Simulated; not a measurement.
## Run report: YP, geometry relaxation (part 2 of 2)

Continued. System: YP (P-3m1, 10 atoms in the cell). Method: DFT PBE, scalar-relativistic, plane waves, PAW, no spin polarisation; cutoff 420 eV, 12×12×3 k-mesh, Gaussian smearing of 0.1 eV. The structure was built on a prototype by a generator; it need not be a known phase. It belongs to a series of runs on one base structure; here: stacking ABCAC.

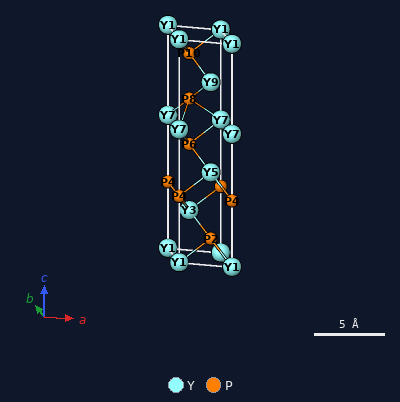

Fig. 1: The geometry at step 4 of the log (ball-and-stick view of the cell of the calculation, seen slightly off an axis; atoms are numbered from 1 in the order of the input).

```
basis re-selected at this cell: Δ(F+E_penalty+E_count) = -3.090e-5 eV, ΔP = +0.000 GPa vs the last step (what re-selecting the basis moved, of the pressure what is left beyond the Pulay correction that the steps carried, after the strain that the cell walked since its last selection, with what the two solves' SCF thresholds leave and, on support functions, any second-order correction that the steps lacked; it is no measure of the basis error at this ecutwfc). This SCF's stress stands 5.04e-3 GPa from its target on what of the cell is left free (relax.cell.stress_tol is 5.00e-2 GPa) and its largest allowed force component is 1.03e-3 eV/Å (relax.f_tol is 1.00e-2 eV/Å): within both
SCF converged after 4 iterations
Free energy (F): -23037.741227 eV
Harris-Foulkes:  -23037.741227 eV  (|F-HF|=2.91e-11)
Internal energy: -23037.734191 eV  (E = F + TS)
E sigma→0 (E₀):  -23037.737709 eV
Entropy (-TS):   -0.007036 eV (-0.704 meV/atom)
Fermi energy:    9.479435 eV
--- Per-component energies (eV) ---
  E_band       = -482.220411
  E_kinetic    = 1881.081681
  E_local      = -3185.859167  (includes V_loc(G=0)·N_el)
  E_nonlocal   = 418.049003
  E_hartree    = 1008.436897
  E_xc         = -1181.630838
  E_vxc        = -1309.066165  (∫ρ·V_xc dr)
  E_paw        = -16973.364008  (= ΣΔE_a)
  E_vpaw       = -303.299646  (= ΣTr[D̂ρ^β])
  E_aug_tail   = 0.000032  (compensation charges beyond the density's cutoff)
  E_ewald      = -5004.447790
  E_smearing   = -0.007036  (= −TS)
  E_closure    = 0.000000  (closes the sum)
  Σ components = -23037.741227   (vs F -23037.741227, Δ=0.00e0)
--- Forces (eV/Å), atoms counted from 1 ---
  atom   1  Y      0.00000000    -0.00000000     0.00013376
  atom   2  P     -0.00000000     0.00000000    -0.00047920
  atom   3  Y      0.00000000     0.00000000     0.00000000
  atom   4  P      0.00000000    -0.00000000     0.00047920
  atom   5  Y      0.00000000     0.00000000    -0.00013376
  atom   6  P     -0.00000000     0.00000000     0.00092999
  atom   7  Y     -0.00000000     0.00000000    -0.00102794
  atom   8  P     -0.00000000    -0.00000000     0.00000000
  atom   9  Y      0.00000000    -0.00000000     0.00102794
  atom  10  P      0.00000000    -0.00000000    -0.00092999
  max |Σ_I F_I| component: 4.05e-18 eV/Å
--- Stress (GPa, compression-positive) ---
       -0.003466       0.000000      -0.000000
        0.000000      -0.003466       0.000000
       -0.000000       0.000000       0.005039
  P = ⅓ Tr σ = -0.0006 GPa (-0.006 kbar)
--- Band table (eV; the first three rows and the last of 50) ---
  k-point 0: bands = ["-32.8439", "-32.8371", "-32.4852", "-32.4840", "-32.4524", "-12.9254", "-12.8184", "-12.8102", "-12.8102", "-12.8006", "-12.8006", "-12.6327", "-12.5586", "-12.4477", "-12.4366", "-12.4366", "-12.4342", "-12.4342", "-12.4026", "-12.4026", "-1.0155", "-0.4880", "-0.4871", "0.4715", "0.5497", "5.2864", "5.6010", "7.6421", "7.6532", "7.6532", "7.7341", "7.8390", "7.8390", "8.3602", "8.3602", "8.5763", "8.5763", "9.5422", "9.5422", "10.0822", "10.7273", "11.0447", "11.0447", "11.5033", "11.5033", "11.6788", "11.8208", "11.8208", "11.9689", "11.9689"]
  k-point 1: bands = ["-32.8439", "-32.8371", "-32.4852", "-32.4840", "-32.4524", "-12.9259", "-12.8170", "-12.8102", "-12.8102", "-12.8006", "-12.8006", "-12.6367", "-12.5546", "-12.4487", "-12.4366", "-12.4366", "-12.4342", "-12.4342", "-12.4026", "-12.4026", "-0.9789", "-0.7203", "-0.1671", "0.1853", "0.7158", "5.0788", "6.0628", "6.8182", "7.6323", "7.6323", "7.9253", "7.9253", "8.1685", "8.1685", "8.6069", "8.7822", "8.7822", "9.4166", "9.4166", "9.5343", "10.9788", "11.1923", "11.1923", "11.4898", "11.4898", "11.5924", "11.6999", "11.6999", "12.1884", "12.2360"]
  k-point 2: bands = ["-32.8430", "-32.8364", "-32.4843", "-32.4831", "-32.4516", "-12.9207", "-12.8309", "-12.8146", "-12.8139", "-12.8085", "-12.8028", "-12.6283", "-12.5571", "-12.4581", "-12.4498", "-12.4403", "-12.4376", "-12.4372", "-12.4150", "-12.4049", "-0.9459", "-0.4345", "-0.4306", "0.4752", "0.5418", "5.3490", "5.6824", "7.4136", "7.5719", "7.6643", "7.6771", "7.7849", "7.8752", "8.2653", "8.2977", "8.4419", "8.5691", "9.1214", "9.3392", "9.8142", "10.8364", "10.9769", "11.1854", "11.2950", "11.6733", "11.7589", "11.8932", "11.9343", "12.2280", "12.2324"]
  k-point 49: bands = ["-32.8269", "-32.8269", "-32.4701", "-32.4701", "-32.4398", "-12.9792", "-12.9368", "-12.9309", "-12.9309", "-12.8069", "-12.8069", "-12.5925", "-12.5907", "-12.5907", "-12.5725", "-12.5476", "-12.5476", "-12.4896", "-12.4896", "-12.4592", "0.2097", "0.4420", "0.5589", "0.5824", "0.5824", "6.1687", "6.1687", "6.3825", "6.3825", "6.3833", "6.6013", "7.0714", "7.0714", "7.2433", "7.2773", "7.2773", "7.6606", "7.7678", "7.7678", "8.7012", "11.2580", "11.2580", "12.0719", "12.0719", "12.2583", "12.8045", "12.8045", "12.8779", "13.2922", "13.2922"]
--- Relaxed structure (5 steps of the walk, 4 accepted, 1 SCFs on fresh bases) ---
  F+E_penalty+E_count = -23037.74122727 eV   max|allowed force component| = 1.028e-3 eV/Å   (the final SCF, on the basis selected at the relaxed cell)
  cell:  # Å, volume = 228.0406 Å³
    - [3.9873652438248155, -2.871151922943216e-11, 3.1662030254801416e-18]
    - [-1.9936826218875427, 3.453159595333779, -1.583101512740069e-18]
    - [1.2930523286169803e-17, -9.308647144913207e-29, 16.561877206324603]
  atoms:
    - { symbol: Y, position: [-2.4766853074650866e-17, -3.3306690725345354e-18, 0.0021742986214613983] }
    - { symbol: P, position: [0.6666666666666665, 0.33333333333333326, 0.10100988959310928] }
    - { symbol: Y, position: [0.3333333333333333, 0.6666666666666666, 0.2] }
    - { symbol: P, position: [-2.6433930113495122e-17, -3.3306690725345308e-18, 0.2989901104068908] }
    - { symbol: Y, position: [0.6666666666666665, 0.33333333333333326, 0.39782570137853857] }
    - { symbol: P, position: [0.3333333333333333, 0.6666666666666666, 0.49632942607274494] }
    - { symbol: Y, position: [-2.6819583938466545e-17, -3.330669072534527e-18, 0.5982534951601056] }
    - { symbol: P, position: [0.3333333333333333, 0.6666666666666666, 0.7] }
    - { symbol: Y, position: [0.6666666666666665, 0.33333333333333326, 0.8017465048398945] }
    - { symbol: P, position: [0.3333333333333333, 0.6666666666666666, 0.9036705739272551] }
--- Löwdin populations: 10 sites ---
  site symbol       q [e]
     0      Y     10.5114
     1      P      5.4611
     2      Y     10.4887
     3      P      5.4611
     4      Y     10.5114
     5      P      5.4593
     6      Y     10.4648
     7      P      5.4681
     8      Y     10.4648
     9      P      5.4593
  spilling = 0.003126 (of n_electrons = 80.000000)
```

File populations.tsv:
```
# site	symbol	l	j	q
# orbitals = lowdin
# n_electrons = 80.000000
# spilling = 0.003126
0	Y	0_4S	-	1.971434
0	Y	0_5S	-	0.459305
0	Y	1_4P	-	5.986845
0	Y	2_4D	-	2.093833
1	P	0_3S	-	1.459342
1	P	1_3P	-	4.001749
2	Y	0_4S	-	1.971459
2	Y	0_5S	-	0.455596
2	Y	1_4P	-	5.987495
2	Y	2_4D	-	2.074106
3	P	0_3S	-	1.459342
3	P	1_3P	-	4.001749
4	Y	0_4S	-	1.971434
4	Y	0_5S	-	0.459305
4	Y	1_4P	-	5.986845
4	Y	2_4D	-	2.093833
5	P	0_3S	-	1.467809
5	P	1_3P	-	3.991444
6	Y	0_4S	-	1.973816
6	Y	0_5S	-	0.460481
6	Y	1_4P	-	5.985793
6	Y	2_4D	-	2.044722
7	P	0_3S	-	1.477299
7	P	1_3P	-	3.990799
8	Y	0_4S	-	1.973816
8	Y	0_5S	-	0.460481
8	Y	1_4P	-	5.985793
8	Y	2_4D	-	2.044722
9	P	0_3S	-	1.467809
9	P	1_3P	-	3.991444
```

Trajectory as extended XYZ (Å, eV, eV/Å), 6 frames, from step=1 to step=6:
```
10
Lattice="4.0090 0.0000 0.0000 -2.0045 3.4719 0.0000 0.0000 0.0000 16.3725" Properties=species:S:1:pos:R:3:forces:R:3 step=1 energy=-23037.70704 pressure_GPa=-0.03
Y     0.0000    0.0000    0.0000    0.0000   0.0000   0.0695
P     2.0045    1.1573    1.6373    0.0000   0.0000  -0.0393
Y     0.0000    2.3146    3.2745    0.0000   0.0000   0.0000
P     0.0000    0.0000    4.9118    0.0000   0.0000   0.0393
Y     2.0045    1.1573    6.5490    0.0000   0.0000  -0.0695
P     0.0000    2.3146    8.1863    0.0000   0.0000  -0.2989
Y     0.0000    0.0000    9.8235    0.0000   0.0000  -0.0546
P     0.0000    2.3146   11.4608    0.0000   0.0000   0.0000
Y     2.0045    1.1573   13.0980    0.0000   0.0000   0.0546
P     0.0000    2.3146   14.7353    0.0000   0.0000   0.2989
10
Lattice="3.9570 0.0000 0.0000 -1.9785 3.4268 0.0000 0.0000 0.0000 16.7578" Properties=species:S:1:pos:R:3:forces:R:3 step=2 energy=-23037.59395 pressure_GPa=0.54 accepted=F
Y     0.0000    0.0000    0.1374    0.0000   0.0000  -0.3421
P     1.9785    1.1423    1.7266    0.0000   0.0000   0.1894
Y     0.0000    2.2845    3.3516    0.0000   0.0000   0.0000
P     0.0000    0.0000    4.9765    0.0000   0.0000  -0.1894
Y     1.9785    1.1423    6.5657    0.0000   0.0000   0.3421
P     0.0000    2.2845    8.1806    0.0000   0.0000   0.5812
Y     0.0000    0.0000    9.9456    0.0000   0.0000   0.2298
P     0.0000    2.2845   11.7304    0.0000   0.0000   0.0000
Y     1.9785    1.1423   13.5153    0.0000   0.0000  -0.2298
P     0.0000    2.2845   15.2803    0.0000   0.0000  -0.5812
10
Lattice="3.9879 0.0000 0.0000 -1.9940 3.4537 0.0000 0.0000 0.0000 16.5494" Properties=species:S:1:pos:R:3:forces:R:3 step=3 energy=-23037.74092 pressure_GPa=0.03
Y     0.0000    0.0000    0.0348    0.0000   0.0000  -0.0159
P     1.9940    1.1512    1.6691    0.0000   0.0000   0.0147
Y     0.0000    2.3024    3.3099    0.0000   0.0000   0.0000
P     0.0000    0.0000    4.9507    0.0000   0.0000  -0.0147
Y     1.9940    1.1512    6.5849    0.0000   0.0000   0.0159
P     0.0000    2.3024    8.2195    0.0000   0.0000  -0.0403
Y     0.0000    0.0000    9.9012    0.0000   0.0000   0.0149
P     0.0000    2.3024   11.5846    0.0000   0.0000   0.0000
Y     1.9940    1.1512   13.2679    0.0000   0.0000  -0.0149
P     0.0000    2.3024   14.9496    0.0000   0.0000   0.0403
10
Lattice="3.9870 0.0000 0.0000 -1.9935 3.4528 0.0000 0.0000 0.0000 16.5626" Properties=species:S:1:pos:R:3:forces:R:3 step=4 energy=-23037.74117 pressure_GPa=0.01
Y     0.0000    0.0000    0.0370    0.0000   0.0000  -0.0121
P     1.9935    1.1509    1.6724    0.0000   0.0000   0.0081
Y     0.0000    2.3019    3.3125    0.0000   0.0000   0.0000
P     0.0000    0.0000    4.9526    0.0000   0.0000  -0.0081
Y     1.9935    1.1509    6.5881    0.0000   0.0000   0.0121
P     0.0000    2.3019    8.2210    0.0000   0.0000  -0.0089
Y     0.0000    0.0000    9.9078    0.0000   0.0000   0.0084
P     0.0000    2.3019   11.5938    0.0000   0.0000   0.0000
Y     1.9935    1.1509   13.2798    0.0000   0.0000  -0.0084
P     0.0000    2.3019   14.9666    0.0000   0.0000   0.0089
10
Lattice="3.9874 0.0000 0.0000 -1.9937 3.4532 0.0000 0.0000 0.0000 16.5619" Properties=species:S:1:pos:R:3:forces:R:3 step=5 energy=-23037.74120 pressure_GPa=-0.00
Y     0.0000    0.0000    0.0360    0.0000   0.0000   0.0001
P     1.9937    1.1511    1.6729    0.0000   0.0000  -0.0005
Y     0.0000    2.3021    3.3124    0.0000   0.0000   0.0000
P     0.0000    0.0000    4.9518    0.0000   0.0000   0.0005
Y     1.9937    1.1511    6.5887    0.0000   0.0000  -0.0001
P     0.0000    2.3021    8.2201    0.0000   0.0000   0.0009
Y     0.0000    0.0000    9.9082    0.0000   0.0000  -0.0010
P     0.0000    2.3021   11.5933    0.0000   0.0000   0.0000
Y     1.9937    1.1511   13.2784    0.0000   0.0000   0.0010
P     0.0000    2.3021   14.9665    0.0000   0.0000  -0.0009
10
Lattice="3.9874 0.0000 0.0000 -1.9937 3.4532 0.0000 0.0000 0.0000 16.5619" Properties=species:S:1:pos:R:3:forces:R:3 step=6 energy=-23037.74123 pressure_GPa=-0.00
Y     0.0000    0.0000    0.0360    0.0000   0.0000   0.0001
P     1.9937    1.1511    1.6729    0.0000   0.0000  -0.0005
Y     0.0000    2.3021    3.3124    0.0000   0.0000   0.0000
P     0.0000    0.0000    4.9518    0.0000   0.0000   0.0005
Y     1.9937    1.1511    6.5887    0.0000   0.0000  -0.0001
P     0.0000    2.3021    8.2201    0.0000   0.0000   0.0009
Y     0.0000    0.0000    9.9082    0.0000   0.0000  -0.0010
P     0.0000    2.3021   11.5933    0.0000   0.0000   0.0000
Y     1.9937    1.1511   13.2784    0.0000   0.0000   0.0010
P     0.0000    2.3021   14.9665    0.0000   0.0000  -0.0009
```

This output came from the following input.

Input file:
```yaml
crystal:
  lattice:
    - [4.0090267975, 0.0, 0.0]
    - [-2.0045133987, 3.4719190511, 0.0]
    - [0.0, 0.0, 16.3725490573]
  atoms:
    - { symbol: "Y", position: [0.0, 0.0, 0.0] }
    - { symbol: P, position: [0.6666666667, 0.3333333333, 0.1] }
    - { symbol: "Y", position: [0.3333333333, 0.6666666667, 0.2] }
    - { symbol: P, position: [0.0, 0.0, 0.3] }
    - { symbol: "Y", position: [0.6666666667, 0.3333333333, 0.4] }
    - { symbol: P, position: [0.3333333333, 0.6666666667, 0.5] }
    - { symbol: "Y", position: [0.0, 0.0, 0.6] }
    - { symbol: P, position: [0.3333333333, 0.6666666667, 0.7] }
    - { symbol: "Y", position: [0.6666666667, 0.3333333333, 0.8] }
    - { symbol: P, position: [0.3333333333, 0.6666666667, 0.9] }
basis:
  ecutwfc: 420
kpoints:
  mp_grid: { grid: [12, 12, 3] }
hamiltonian:
  xc: pbe
scf:
  occupations: { method: gaussian, width: 0.1 }
output:
  forces: true
  stress: true
  eigenvalues: true
  populations: true
relax:
  adjacent_minimum: "off"
  f_tol: 0.01
  max_steps: 45
  cell: { stress_tol: 0.05 }
```

Run as:
```bash
dft run input.yaml --threads 1 --pin off --max-ram 2560MiB --backend cpu --events-out ev --progress --plain --runs-dir out
```

Summary:

| quantity | value |
| --- | --- |
| outcome | converged |
| space group (tolerance 0.01 Å) | P-3m1 (164) |
| electrons treated | 80 |
| free energy | −23037.7412 eV |
| Fermi energy | 9.479 eV |
| gap on the k-point mesh | none (metallic) |
| pressure | 0.00 GPa |
| final volume | 228.04 Å³ |
| largest force (length of the vector) at the end | 0.001 eV/Å |
| final cell | a = 3.987 Å, b = 3.987 Å, c = 16.562 Å, α = 90.00°, β = 90.00°, γ = 120.00° |
| hardware | 1 thread of Intel Xeon @ 2.90GHz (Ice Lake), 64 GiB of memory available, shared host |
| wall time | 3 min |
| peak memory | 0.76 GiB |
